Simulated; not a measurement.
Structure (in its standard cell), coordinates from a relaxation with DFT PBE, scalar-relativistic, plane waves, PAW; the starting structure was generated, so it need not be a known form of this composition:

```
Te
1.0
     6.13952    0.00000    0.00000
     0.00000    6.13952    0.00000
     0.00000    0.00000    6.13952
Te
8
Direct
  0.50000 0.50000 0.50000
  0.00000 0.00000 0.00000
  0.25000 0.00000 0.50000
  0.50000 0.25000 0.00000
  0.50000 0.75000 0.00000
  0.75000 0.00000 0.50000
  0.00000 0.50000 0.75000
  0.00000 0.50000 0.25000
```

> Predict the [001] zone-axis pattern (80 kV, kinematic, B = 0.8 Å²).

The spots form a square net with both shortest vectors at d = 6.14 Å, 90.0° apart. They are 1 0 0 (itself extinct) and 0 1 0 (itself extinct). The pattern has symmetry 4mm. A screw axis and a glide plane both extinguish reflections such as 0 1 0, 1 0 0, 0 3 0; reflections such as 1 -4 0, 4 1 0 are allowed by the space group but vanish because the atoms sit on special positions; reflections such as 1 -1 0, 1 1 0, 2 -2 0 are allowed by the space group alone, but for these atoms absent or too weak to see.

Strongest reflections with d > 1.89 Å, one of each family (|F|² from tabulated Gaussian fits of the electron scattering factors, times a small damping for the curvature of the Ewald sphere):

```csv
hkl,d (Å),I (strongest = 100)
2 0 0,3.070,100
2 1 0,2.746,85
```

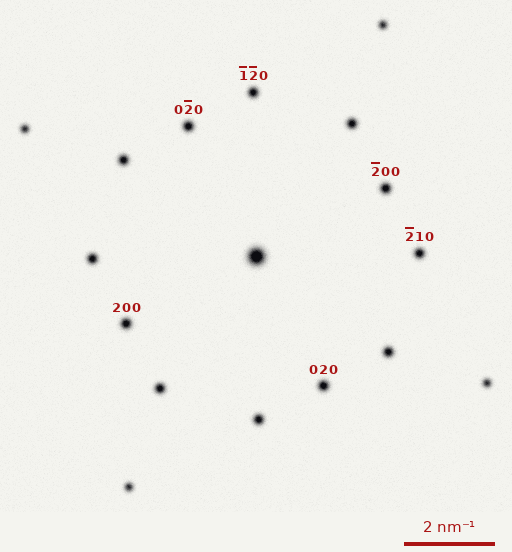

Calculated pattern, seen from the source side with [001] pointing towards the source.

Timing: the PBE cell relaxation behind this (8 atoms in its input) needed 48 s of wall time on one thread (processor not recorded). The program was a development build.
